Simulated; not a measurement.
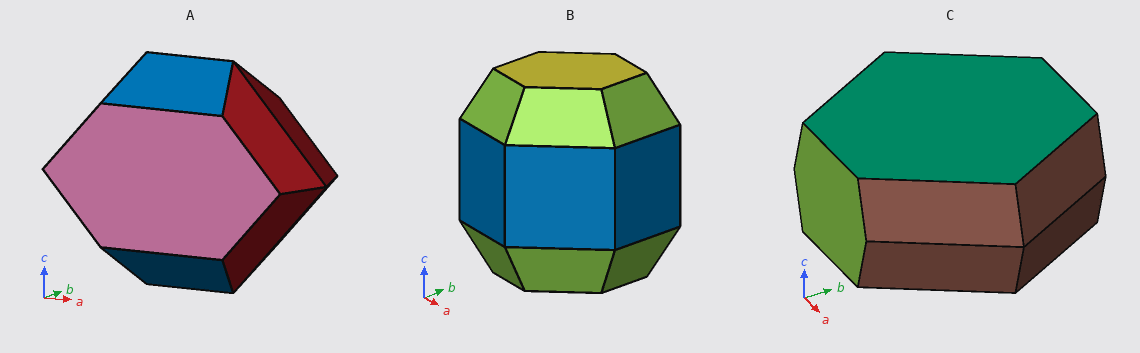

BFDH (Bravais–Friedel–Donnay–Harker) growth shapes, computed from the cell and space group alone: each face lies at a distance from the centre proportional to 1/d(hkl), with d taken for the first order that the space group does not extinguish. The rule ignores bonding, solvent and kinetics. Forms under 0.4 % of the area are left out.

1. Bi: space group Cmce (No. 64), a = 4.554 Å, b = 12.802 Å, c = 4.992 Å, α = 90.00°, β = 90.00°, γ = 90.00°; the geometry relaxed with DFT PBE, scalar-relativistic, plane waves, PAW; the starting structure was generated, so it need not be a known form of this composition
2. Be: space group P6_3/mmc (No. 194), a = 2.265 Å, b = 2.265 Å, c = 3.560 Å, α = 90.00°, β = 90.00°, γ = 120.00°; the end point of a relaxation with DFT PBE, scalar-relativistic, plane waves, PAW; the starting structure was generated, so it need not be a known form of this composition
3. Ba: space group Fmmm (No. 69), a = 4.340 Å, b = 7.097 Å, c = 14.992 Å, α = 90.00°, β = 90.00°, γ = 90.00°; coordinates from a relaxation with DFT PBEsol, scalar-relativistic, plane waves, PAW; the starting structure was generated, so it need not be a known form of this composition

### Match each shape to its cell.

1 is A (14 faces; forms {111}, {020}, {021}); 2 is B (20 faces; forms {100}, {101}, {002}); 3 is C (12 faces; forms {002}, {111}, {020}).

Wall-clock times: PBE cell relaxation (2 runs, 2 to 4 atoms), 15 s to 5.4 min each; PBEsol cell relaxation (2 atoms), 4.2 min. They ran on one thread (processor not recorded). The times give a sense of scale, and aren't a controlled comparison. The program was a development build.
